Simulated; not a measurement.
System: zincblende AlP, space group F-43m (No. 216), 2 atoms in the primitive cell; at the first point, cubic a = 5.479 Å, relaxed at zero pressure beforehand. The cell is squeezed uniformly and kept in this structure, whether or not it stays the stable one. Method: r2SCAN, all-electron LAPW, no spin polarisation, no spin-orbit coupling, 12×12×12 k mesh.

### How will the gap change from 0 GPa to 96 GPa?

The gap falls from 1.93 eV at 0 GPa to 0.68 eV at 96 GPa.

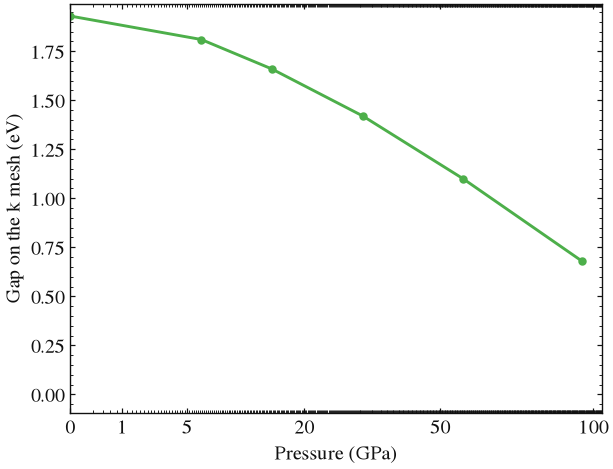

Smallest gap on the k mesh (the pressure axis goes as the square root).

| pressure | gap (eV) | V/V0 |
| --- | --- | --- |
| 0 GPa | 1.93 | 1.00 |
| 6 GPa | 1.81 | 0.94 |
| 15 GPa | 1.66 | 0.88 |
| 31 GPa | 1.42 | 0.80 |
| 56 GPa | 1.10 | 0.72 |
| 96 GPa | 0.68 | 0.64 |

LDA, GGA and most meta-GGA functionals understate gaps.

Time and hardware: 6 timed runs behind this (inputs of 2 atoms) took 16 to 22 s of wall time each (median 17 s), on one thread of Arm Neoverse V1. The hosts were shared with other jobs. The program was a development build.
